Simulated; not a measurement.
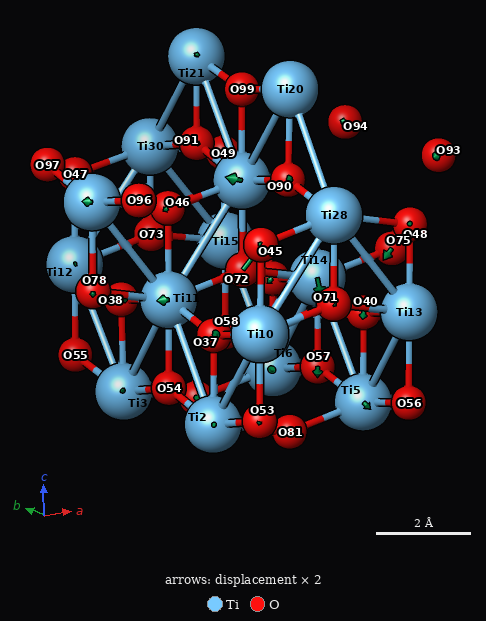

A relaxation of a defect cell of composition Ti$_{35}$O$_{71}$. The starting structure is drawn; green arrows show the displacements, magnified 2 times.

The picture is a ball-and-stick view of the atoms within 5.0 Å of the atom that moves most (axes of the cell of the calculation (origin shifted)), seen from a free direction.

Theory: DFT, PBEsol, PAW, plane waves. Settings: plane-wave cutoff 420 eV; k-point mesh 1 × 1 × 1; mesh shifted by (0.25, 0.25, 0.25); no spin polarisation; atoms relaxed in a fixed cell; force threshold 0.03 eV/Å; at most 80 steps.

Atoms of which element are displaced furthest, and by how much?

Answer. Oxygen: up to 0.42 Å, against 0.27 Å for titanium.

Describe the change and its energy.

Answer. An O atom moves most: 0.42 Å along [1 0 1]. By element the largest moves are O 0.42 Å, Ti 0.27 Å. The cell stays as it was. Some distances before and after: O–Ti 1.913 → 2.436 Å, Ti–Ti 3.062 → 3.456 Å, O–Ti 1.939 → 1.780 Å, O–Ti 1.978 → 1.823 Å. Among the angles between lasting bonds that change: Ti–O–Ti 103.1° → 137.4°, Ti–O–Ti 100.7° → 107.6°, Ti–O–Ti 157.8° → 152.5°. After 8 accepted moves (9 points after the start) the energy has fallen by 3.765 eV per cell of the calculation. The largest force component goes from 4.3 to 0.013 eV/Å. The line search rejected the trial step at point 6 of the run, counted from 0.

The PBEsol relaxation behind this (106 atoms in its input) took 21 s of wall time on one NVIDIA GB300 GPU, with 8 threads of Arm Neoverse V2. Command: `dft run in.yaml --threads 8 --pin off --max-ram 118750MiB --runs-dir r --events-out ev --progress --plain --backend cuda --devices 0,`. The host was shared, and the program was a development build.
